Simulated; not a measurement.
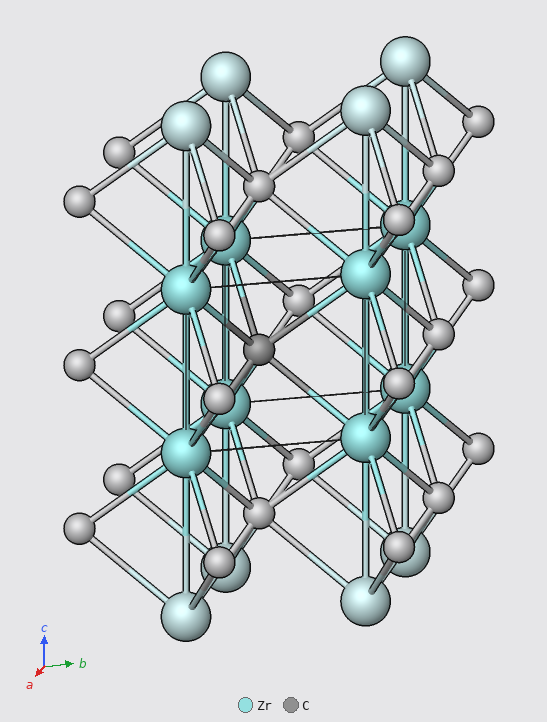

View slightly off an axis, drawn as a ball-and-stick model. Lines trace the edges of the conventional unit cell. Periodic images bonded to atoms of the box are shown as well, in fainter colours.

ZrC, tungsten carbide (WC) type, space group P-6m2 (No. 187), a = 3.270 Å, b = 3.270 Å, c = 2.940 Å, α = 90.00°, β = 90.00°, γ = 120.00°. Provenance: a structure type filled with these elements by a generator (whether the compound takes this form wasn't checked). Earlier steps of the study may have refined or changed the cell and positions. It was run through an electronic-structure code as a DFT input.

This one geometry was computed with an electronic-structure code (DFT, plane waves, PAW) at five levels of theory: r2SCAN, PBEsol, PBE, LDA and PBE with spin-orbit coupling.

Which level gives the highest pressure at this volume, and what does that say about its equilibrium volume?

Answer. Highest: r2SCAN (-0.3 GPa), PBE (0.0 GPa) and PBE with spin-orbit coupling (0.0 GPa), which points to the largest equilibrium volume. Lowest, with the smallest volume: LDA (-9.1 GPa). Levels within 0.5 GPa of each other can't be told apart.

How does the band gap change with the level of theory?

Answer. All levels give a metal.

Collect the results in a table.

Answer.
| level | cutoff (eV) | k-mesh of the run's cell | gap (eV) | pressure (GPa) |
| --- | --- | --- | --- | --- |
| r2SCAN | 500 | 12×12×12 | metal | -0.3 |
| PBEsol | 420 | 12×12×12 | metal | -5.3 |
| PBE | 420 | 12×12×12 | metal | 0.0 |
| LDA | 420 | 12×12×12 | metal | -9.1 |
| PBE with spin-orbit coupling | 420 | 12×12×12 | metal | 0.0 |

Gaps are taken on the k-mesh, the band path or extra points of each run.

Wall times with 2 atoms in the input: LDA single point, 4.4 s; PBEsol single point, 4.5 s; r2SCAN single point, 12 s; PBE single point with spin-orbit coupling, 24 s; PBE single point, 27 s. They ran on 2 threads of Arm Neoverse N1. Launch command: `dft run input.yaml --threads 2 --pin off --max-ram 2662MiB --backend cpu --events-out ev --progress --plain --runs-dir out`. Each time covers all that its run computed. The hosts were shared, and the program was a development build.
